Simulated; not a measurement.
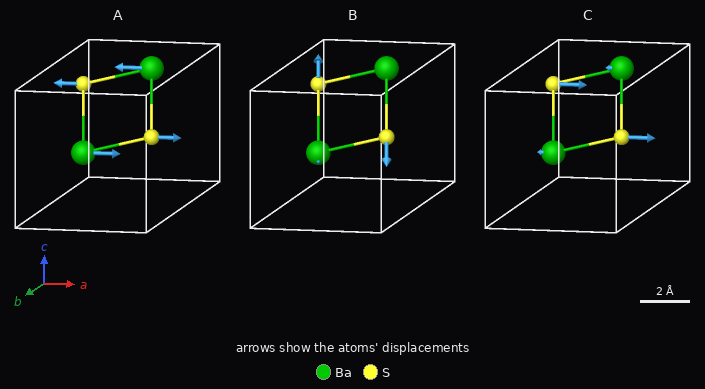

Modes of crystalline BaS (a generated structure), space group P6₃/mmc (No. 194), at the zone centre (one member of each degenerate set). The blue arrows are the displacements of the atoms (eigenvector over the root of the mass), of arbitrary overall length and sign. A ball-and-stick model of the cell of the calculation, seen from a free direction.

The calculation used an electronic-structure code, DFT PBE, scalar-relativistic, plane waves, PAW.

Frequencies are those without the non-analytic (LO–TO) term.

> Which are infrared-active and which Raman-active?

A is E₂g, Raman-active by symmetry (64 cm⁻¹). B is B₁g, silent by symmetry (neither infrared- nor Raman-active) (167 cm⁻¹). C is E₁u, infrared-active by symmetry (175 cm⁻¹). The crystal has a centre of inversion, so no mode is both.

Cost: the PBE phonon run behind this took 5.3 min on one thread of Arm Neoverse V1, with a peak memory of 1 GiB. The host was shared with other jobs. The program was a development build.
